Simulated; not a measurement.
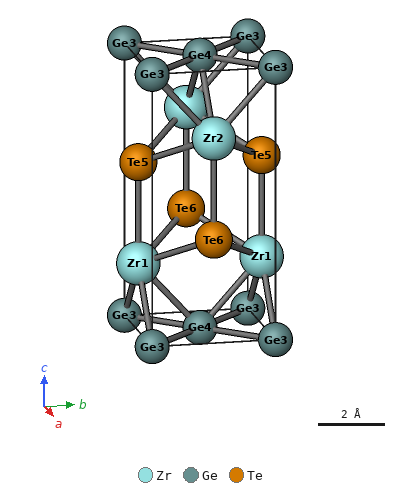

The structure as given in the input (ball-and-stick view of the cell of the calculation, seen slightly off an axis; atoms are numbered from 1 in the order of the input).

# Run report: ZrGeTe, single-point calculation (part 1 of 2)

The run: single-point calculation of ZrGeTe (P4/nmm, 6 atoms in the cell). Method and program: DFT, PBE, plane waves, PAW, spin-orbit coupling.

The structure was built on a prototype by a generator; it need not be a known phase. Figures and captions count atoms from 1; the log counts them from 0 in places.

Output:
```
Engine: dft, x86_64-unknown-linux-gnu
Pseudopotentials: kind: paw_fr
Pseudopotential: Zr, paw_fr, valence charge 12, recommended cutoff 420 eV (normal), Zr.paw#standard-fr
Pseudopotential: Ge, paw_fr, valence charge 14, recommended cutoff 420 eV (normal), Ge.paw#standard-fr
Pseudopotential: Te, paw_fr, valence charge 16, recommended cutoff 420 eV (normal), Te.paw#standard-fr
Functional definition: PBE
  parameter kappa = 0.804
  parameter beta = 0.06672455060314922
  exchange = pbe_x(kappa = kappa, mu = beta*pi^2/3)
  correlation = pbe_c(beta = beta)
non-collinear run that drives no moment, with spin-orbit: no starting moment large enough to seed its density (crystal.atoms[].spin), no starting occupations that ask for one, no magnetisation constraint and no magnetic field, so the semilocal B_xc is pinned to zero
Crystal: 6 atoms, lattice volume = 126.152 Å³
Basis set: ecut = 420 eV, 2437 PW (Γ), exchange–correlation on 54×54×120 points (8 copies of the dense FFT grid, shifted against one another)
Bands: 102, of which v1, the nominal top of the filled ones, is band 84 counted from 1 (83 counted from 0)
Symmetry: 16 space group operations + 16 with time reversal
Magnetic group: BNS 129.412 (UNI 1072), of the structure as read, at distance tolerance 5.0e-5 Å
k-points: 45 of 256
Projection manifold: j_resolved (fully-relativistic pseudo-atomic orbitals)
Non-local potential: Zr, projectors of the file, l = 0: 3, l = 1: 4, l = 2: 4, l = 3: 4
Non-local potential: Ge, projectors of the file, l = 0: 2, l = 1: 4, l = 2: 6, l = 3: 2
Non-local potential: Te, projectors of the file, l = 0: 2, l = 1: 4, l = 2: 4, l = 3: 4
PAW form: soft (Blöchl's): semilocal exchange-correlation on the pseudo side does not see the compensation charge
PAW one-centre angular grid: Zr, 590 points (default); XC on 64 Gauss nodes
PAW one-centre angular grid: Ge, 590 points (default); XC on 64 Gauss nodes
PAW one-centre angular grid: Te, 590 points (default); XC on 64 Gauss nodes
Initial density: superposition of atomic densities (chi_scale 0.1, normalization cell, long waves kept (reshape's long-wave potential 0.08 eV rms))
Initial wavefunctions: pseudopotential atomic-orbital guess
Functional: x = pbe(κ = 0.804, μ = 0.2195149727645171), c = pbe(β = 0.06672455060314922)
SCF iter   1: F=—  HF=-30932.664646 eV  |F-HF|=—  |Δ(HF+E_count)|=         —  Δρ=6.08e-2  dr2=1.86e1  dr2_m=0.00e0 (ungated)  ethr=3.10e-3  |M|=0.00e0 ∫|m|=0.00e0 μB  |m|>n=0.0e0 m-floor=0.0e0 τ_xc=0.0e0  β_m=0.30  ⟨swp⟩=6.1  Hψ=11192  notcnv=0  defer=28
preconditioner: auto → Kerker (q_TF=auto, 2.550 Å⁻¹)  [metal: no gap  n_scr=38 (ndim 8)  ℏωp=17.5 eV  f_vac=0.000]
spin=Noncollinear: Kerker preconditioning applied to the charge; magnetization (m_x, m_y, m_z) channels mix plain (no charge-response kernel on spin).
SCF iter   2: F=—  HF=-30930.900265 eV  |F-HF|=—  |Δ(HF+E_count)|=    1.76e0  Δρ=3.80e-2  dr2=8.70e0  dr2_m=0.00e0 (ungated)  ethr=3.10e-3  |M|=0.00e0 ∫|m|=0.00e0 μB  |m|>n=0.0e0 m-floor=0.0e0 τ_xc=0.0e0  β_m=0.51  ⟨swp⟩=2.1  Hψ=2876  notcnv=0  defer=542
SCF iter   3: F=—  HF=-30929.748721 eV  |F-HF|=—  |Δ(HF+E_count)|=    1.15e0  Δρ=1.23e-2  dr2=1.26e0  dr2_m=0.00e0 (ungated)  ethr=3.10e-3  |M|=0.00e0 ∫|m|=0.00e0 μB  |m|>n=0.0e0 m-floor=0.0e0 τ_xc=0.0e0  β_m=0.70  ⟨swp⟩=3.1  Hψ=2892  notcnv=0  defer=542
SCF iter   4: F=—  HF=-30929.571720 eV  |F-HF|=—  |Δ(HF+E_count)|=   1.77e-1  Δρ=5.17e-3  dr2=1.54e-1  dr2_m=0.00e0 (ungated)  ethr=1.50e-3  |M|=0.00e0 ∫|m|=0.00e0 μB  |m|>n=0.0e0 m-floor=0.0e0 τ_xc=0.0e0  β_m=0.64  ⟨swp⟩=2.1  Hψ=2799  notcnv=0  defer=558
SCF iter   5: F=—  HF=-30929.547039 eV  |F-HF|=—  |Δ(HF+E_count)|=   2.47e-2  Δρ=2.46e-3  dr2=1.96e-2  dr2_m=0.00e0 (ungated)  ethr=1.83e-4  |M|=0.00e0 ∫|m|=0.00e0 μB  |m|>n=0.0e0 m-floor=0.0e0 τ_xc=0.0e0  β_m=0.80  ⟨swp⟩=2.1  Hψ=3232  notcnv=0  defer=558
SCF iter   6: F=—  HF=-30929.545238 eV  |F-HF|=—  |Δ(HF+E_count)|=   1.80e-3  Δρ=8.95e-4  dr2=1.65e-3  dr2_m=0.00e0 (ungated)  ethr=2.33e-5  |M|=0.00e0 ∫|m|=0.00e0 μB  |m|>n=0.0e0 m-floor=0.0e0 τ_xc=0.0e0  β_m=0.90  ⟨swp⟩=2.6  Hψ=2560  notcnv=0  defer=558
SCF iter   7: F=—  HF=-30929.545017 eV  |F-HF|=—  |Δ(HF+E_count)|=   2.20e-4  Δρ=2.56e-4  dr2=1.68e-4  dr2_m=0.00e0 (ungated)  ethr=1.97e-6  |M|=0.00e0 ∫|m|=0.00e0 μB  |m|>n=0.0e0 m-floor=0.0e0 τ_xc=0.0e0  β_m=0.95  ⟨swp⟩=3.8  Hψ=4106  notcnv=0  defer=558
SCF iter   8: F=—  HF=-30929.545014 eV  |F-HF|=—  |Δ(HF+E_count)|=   3.81e-6  Δρ=8.92e-5  dr2=1.38e-5  dr2_m=0.00e0 (ungated)  ethr=2.00e-7  |M|=0.00e0 ∫|m|=0.00e0 μB  |m|>n=0.0e0 m-floor=0.0e0 τ_xc=0.0e0  β_m=0.93  ⟨swp⟩=3.3  Hψ=3885  notcnv=0  defer=558
SCF iter   9: F=—  HF=-30929.544857 eV  |F-HF|=—  |Δ(HF+E_count)|=   1.57e-4  Δρ=3.34e-5  dr2=2.07e-6  dr2_m=0.00e0 (ungated)  ethr=1.64e-8  |M|=0.00e0 ∫|m|=0.00e0 μB  |m|>n=0.0e0 m-floor=0.0e0 τ_xc=0.0e0  β_m=0.97  ⟨swp⟩=2.0  Hψ=4216  notcnv=0  defer=558
SCF iter  10: F=—  HF=-30929.544857 eV  |F-HF|=—  |Δ(HF+E_count)|=   3.96e-7  Δρ=6.48e-6  dr2=1.24e-7  dr2_m=0.00e0 (ungated)  ethr=2.47e-9  |M|=0.00e0 ∫|m|=0.00e0 μB  |m|>n=0.0e0 m-floor=0.0e0 τ_xc=0.0e0  β_m=0.98  ⟨swp⟩=2.0  Hψ=2768  notcnv=0  defer=558
SCF iter  11: F=-30929.544857 eV  HF=-30929.544857 eV  |F-HF|=8.95e-10  |Δ(HF+E_count)|=   5.75e-9  Δρ=1.84e-6  dr2=6.23e-9  dr2_m=0.00e0 (ungated)  ethr=1.19e-10  |M|=0.00e0 ∫|m|=0.00e0 μB  |m|>n=0.0e0 m-floor=0.0e0 τ_xc=0.0e0  ⟨swp⟩=13.2  Hψ=15915  notcnv=0
SCF 1 converged in 11 iterations: F = -30929.544857 eV  dr2 = 6.23e-9
  greatest PAW one-centre occupation: 0.998 electrons in one spin orbital (limit 2), on the Ge atom at site 3 (counted from 0), in its partial waves of l = 2
```

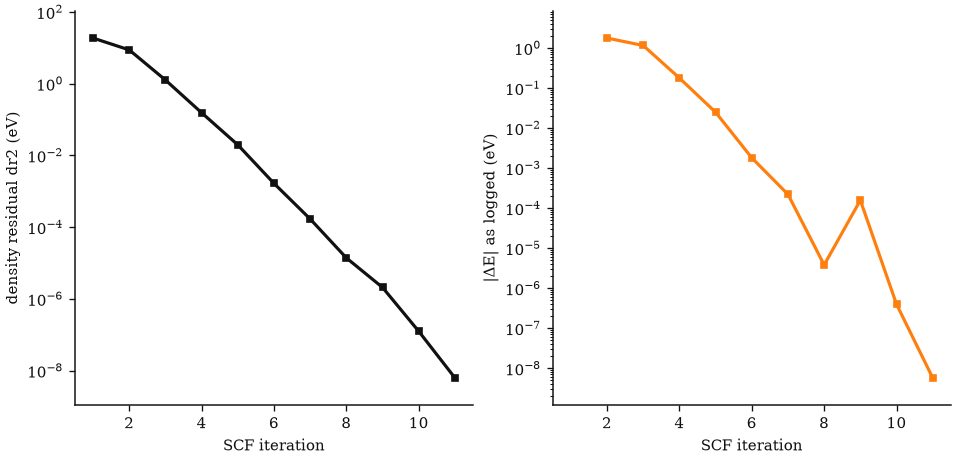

Convergence of the self-consistent field: density residual dr2 and size of the energy change against the SCF iteration. The residual falls at every step.

```
SCF converged after 11 iterations
Magnetization: |M| = 0.0000 μB,  M = (+0.0000, +0.0000, +0.0000) μB
Absolute magnetization: 0.0000 μB (∫|m|)
  site 0: m = (+0.0000, +0.0000, +0.0000) μB, |m| = 0.0000 μB  (R = 1.18 Å)
  site 1: m = (+0.0000, +0.0000, +0.0000) μB, |m| = 0.0000 μB  (R = 1.18 Å)
  site 2: m = (+0.0000, +0.0000, +0.0000) μB, |m| = 0.0000 μB  (R = 1.12 Å)
  site 3: m = (+0.0000, +0.0000, +0.0000) μB, |m| = 0.0000 μB  (R = 1.12 Å)
  site 4: m = (+0.0000, +0.0000, +0.0000) μB, |m| = 0.0000 μB  (R = 1.21 Å)
  site 5: m = (+0.0000, +0.0000, +0.0000) μB, |m| = 0.0000 μB  (R = 1.21 Å)
Free energy (F): -30929.544857 eV
Harris-Foulkes:  -30929.544857 eV  (|F-HF|=8.95e-10)
Internal energy: -30929.544527 eV  (E = F + TS)
E sigma→0 (E₀):  -30929.544857 eV
Entropy (-TS):   -0.000331 eV (-0.055 meV/atom)
Fermi energy:    14.195749 eV
--- Per-component energies (eV) ---
  E_band       = -711.047311
  E_kinetic    = 1258.691223
  E_local      = -7439.337561  (includes V_loc(G=0)·N_el)
  E_nonlocal   = 377.646486
  E_hartree    = 3683.888742
  E_xc         = -728.972938
  E_vxc        = -727.551350  (∫ρ·V_xc dr)
  E_paw        = -19281.464818  (= ΣΔE_a)
  E_vpaw       = -1548.275546  (= ΣTr[D̂ρ^β])
  E_aug_tail   = 0.000347  (compensation charges beyond the density's cutoff)
  E_ewald      = -8799.996006
  E_smearing   = -0.000331  (= −TS)
  E_closure    = -0.000000  (closes the sum)
  Σ components = -30929.544857   (vs F -30929.544857, Δ=0.00e0)
--- Forces (eV/Å), atoms counted from 1 ---
  atom   1  Zr     0.00000000     0.00000000    -0.05021737
  atom   2  Zr     0.00000000     0.00000000     0.05021737
  atom   3  Ge     0.00000000     0.00000000     0.00000000
  atom   4  Ge     0.00000000     0.00000000     0.00000000
  atom   5  Te     0.00000000     0.00000000     0.04002608
  atom   6  Te     0.00000000     0.00000000    -0.04002608
  max |Σ_I F_I| component: 0.00e0 eV/Å
--- Stress (GPa, compression-positive) ---
        4.701346       0.000000       0.000000
        0.000000       4.701346       0.000000
        0.000000       0.000000       4.267190
  P = ⅓ Tr σ = 4.5566 GPa (45.566 kbar)
--- Band table (eV; the first three rows and the last of 45) ---
  k-point 0: bands = ["-35.1906", "-35.1906", "-35.1902", "-35.1902", "-23.9335", "-23.9335", "-23.9279", "-23.9279", "-23.9180", "-23.9180", "-23.9124", "-23.9124", "-22.4765", "-22.4765", "-22.4707", "-22.4707", "-22.4631", "-22.4631", "-22.4518", "-22.4518", "-22.4515", "-22.4515", "-22.4499", "-22.4499", "-14.4519", "-14.4519", "-14.4445", "-14.4445", "-12.7158", "-12.7158", "-12.6990", "-12.6990", "-12.6951", "-12.6951", "-12.6933", "-12.6933", "-10.5739", "-10.5739", "-10.5100", "-10.5100", "-10.4552", "-10.4552", "-10.4474", "-10.4474", "-9.9916", "-9.9916", "-9.9555", "-9.9555", "-9.8832", "-9.8832", "-9.8498", "-9.8498", "-9.8495", "-9.8495", "-9.8340", "-9.8340", "0.5680", "0.5680", "2.6464", "2.6464", "2.8171", "2.8171", "9.0915", "9.0915", "9.8219", "9.8219", "9.9104", "9.9104", "10.7185", "10.7185", "11.0489", "11.0489", "11.7356", "11.7356", "11.7778", "11.7778", "12.0768", "12.0768", "12.8109", "12.8109", "13.4055", "13.4055", "13.9555", "13.9555", "14.0285", "14.0285", "14.1904", "14.1904", "15.2742", "15.2742", "15.3708", "15.3708", "15.6299", "15.6299", "15.8468", "15.8468", "17.4637", "17.4637", "18.2421", "18.2421", "18.3569", "18.3569"]
  k-point 1: bands = ["-35.1905", "-35.1905", "-35.1902", "-35.1902", "-23.9335", "-23.9335", "-23.9279", "-23.9279", "-23.9180", "-23.9180", "-23.9124", "-23.9124", "-22.4765", "-22.4765", "-22.4707", "-22.4707", "-22.4631", "-22.4631", "-22.4518", "-22.4518", "-22.4515", "-22.4515", "-22.4499", "-22.4499", "-14.4510", "-14.4510", "-14.4453", "-14.4453", "-12.7140", "-12.7140", "-12.7008", "-12.7008", "-12.6964", "-12.6964", "-12.6920", "-12.6920", "-10.5739", "-10.5739", "-10.5100", "-10.5100", "-10.4552", "-10.4552", "-10.4474", "-10.4474", "-9.9916", "-9.9916", "-9.9556", "-9.9556", "-9.8832", "-9.8832", "-9.8498", "-9.8498", "-9.8495", "-9.8495", "-9.8341", "-9.8341", "0.6188", "0.6188", "2.2315", "2.2315", "3.2273", "3.2273", "8.5662", "8.5662", "9.8311", "9.8311", "10.6163", "10.6163", "10.8758", "10.8758", "11.1157", "11.1157", "11.6435", "11.6435", "11.6506", "11.6506", "11.9959", "11.9959", "12.8300", "12.8300", "13.5177", "13.5177", "13.5735", "13.5735", "14.1404", "14.1404", "14.2453", "14.2453", "15.2880", "15.2880", "15.3563", "15.3563", "15.6801", "15.6801", "15.8764", "15.8764", "17.0601", "17.0601", "18.0323", "18.0323", "18.1189", "18.1189"]
  k-point 2: bands = ["-35.1904", "-35.1904", "-35.1903", "-35.1903", "-23.9335", "-23.9335", "-23.9279", "-23.9279", "-23.9180", "-23.9180", "-23.9124", "-23.9124", "-22.4765", "-22.4765", "-22.4707", "-22.4707", "-22.4631", "-22.4631", "-22.4518", "-22.4518", "-22.4515", "-22.4515", "-22.4499", "-22.4499", "-14.4497", "-14.4497", "-14.4466", "-14.4466", "-12.7113", "-12.7113", "-12.7036", "-12.7036", "-12.6971", "-12.6971", "-12.6912", "-12.6912", "-10.5739", "-10.5739", "-10.5100", "-10.5100", "-10.4552", "-10.4552", "-10.4474", "-10.4474", "-9.9916", "-9.9916", "-9.9556", "-9.9556", "-9.8832", "-9.8832", "-9.8498", "-9.8498", "-9.8495", "-9.8495", "-9.8341", "-9.8341", "0.6776", "0.6776", "2.0107", "2.0107", "3.4382", "3.4382", "8.2623", "8.2623", "9.8405", "9.8405", "10.7281", "10.7281", "11.2330", "11.2330", "11.4665", "11.4665", "11.5700", "11.5700", "11.9233", "11.9233", "12.0170", "12.0170", "12.1136", "12.1136", "13.1472", "13.1472", "13.6232", "13.6232", "14.3351", "14.3351", "14.4940", "14.4940", "15.3216", "15.3216", "15.3221", "15.3221", "15.7490", "15.7490", "15.9097", "15.9097", "16.6018", "16.6018", "17.6524", "17.6524", "17.8276", "17.8276"]
  k-point 44: bands = ["-35.1806", "-35.1806", "-35.1806", "-35.1806", "-23.9283", "-23.9283", "-23.9283", "-23.9283", "-23.9145", "-23.9145", "-23.9145", "-23.9145", "-22.4708", "-22.4708", "-22.4708", "-22.4708", "-22.4597", "-22.4597", "-22.4597", "-22.4597", "-22.4459", "-22.4459", "-22.4459", "-22.4459", "-14.4918", "-14.4918", "-14.4918", "-14.4918", "-12.7910", "-12.7910", "-12.7910", "-12.7910", "-12.7194", "-12.7194", "-12.7194", "-12.7194", "-10.5339", "-10.5339", "-10.5339", "-10.5339", "-10.4420", "-10.4420", "-10.4420", "-10.4420", "-9.9715", "-9.9715", "-9.9715", "-9.9715", "-9.8847", "-9.8847", "-9.8847", "-9.8847", "-9.8317", "-9.8317", "-9.8317", "-9.8317", "2.7299", "2.7299", "2.7299", "2.7299", "6.2019", "6.2019", "6.2019", "6.2019", "8.1920", "8.1920", "8.1920", "8.1920", "8.6798", "8.6798", "8.6798", "8.6798", "10.7758", "10.7758", "10.7758", "10.7758", "11.3153", "11.3153", "11.3153", "11.3153", "12.1772", "12.1772", "12.1772", "12.1772", "15.6129", "15.6129", "15.6129", "15.6129", "16.6438", "16.6438", "16.6438", "16.6438", "17.0771", "17.0771", "17.0771", "17.0771", "17.4614", "17.4614", "17.4614", "17.4614", "18.7632", "18.7632"]
```

File rho_z.tsv:
```
# z_ang	rho[e/angstrom^3]	m_x[e/angstrom^3]	m_y[e/angstrom^3]	m_z[e/angstrom^3]	m_norm[e/angstrom^3]
# format = dft-planar-average/11
# lattice	3.840818031	0.000000000	0.000000000
# lattice	0.000000000	3.840818031	0.000000000
# lattice	0.000000000	0.000000000	8.551613292
# sites	6
# site	40	1.920409015	0.000000000	2.124430871
# site	40	0.000000000	1.920409015	6.427182421
# site	32	0.000000000	0.000000000	0.000000000
# site	32	1.920409015	1.920409015	0.000000000
# site	52	1.920409015	0.000000000	5.301805465
# site	52	0.000000000	1.920409015	3.249807827
0.000000	2.556305e0	0.000000e0	0.000000e0	0.000000e0	0.000000e0
0.142527	2.120770e0	0.000000e0	0.000000e0	0.000000e0	0.000000e0
0.285054	1.291757e0	0.000000e0	0.000000e0	0.000000e0	0.000000e0
0.427581	7.041665e-1	0.000000e0	0.000000e0	0.000000e0	0.000000e0
0.570108	4.327704e-1	0.000000e0	0.000000e0	0.000000e0	0.000000e0
0.712634	3.168764e-1	0.000000e0	0.000000e0	0.000000e0	0.000000e0
0.855161	2.582540e-1	0.000000e0	0.000000e0	0.000000e0	0.000000e0
0.997688	2.268505e-1	0.000000e0	0.000000e0	0.000000e0	0.000000e0
1.140215	2.157977e-1	0.000000e0	0.000000e0	0.000000e0	0.000000e0
1.282742	2.341339e-1	0.000000e0	0.000000e0	0.000000e0	0.000000e0
1.425269	2.911284e-1	0.000000e0	0.000000e0	0.000000e0	0.000000e0
1.567796	3.844463e-1	0.000000e0	0.000000e0	0.000000e0	0.000000e0
```

Timing: the run behind this (6 atoms in its input) needed 18 s on 8 threads of Intel Xeon Platinum 8259CL (Skylake/Cascade Lake), with a peak memory of 2.3 GiB. The command was `dft run input.yaml --threads 8 --pin off --max-ram 15360MiB --backend cpu --events-out ev --progress --plain --runs-dir out`. The host was shared, and the program was a development build.
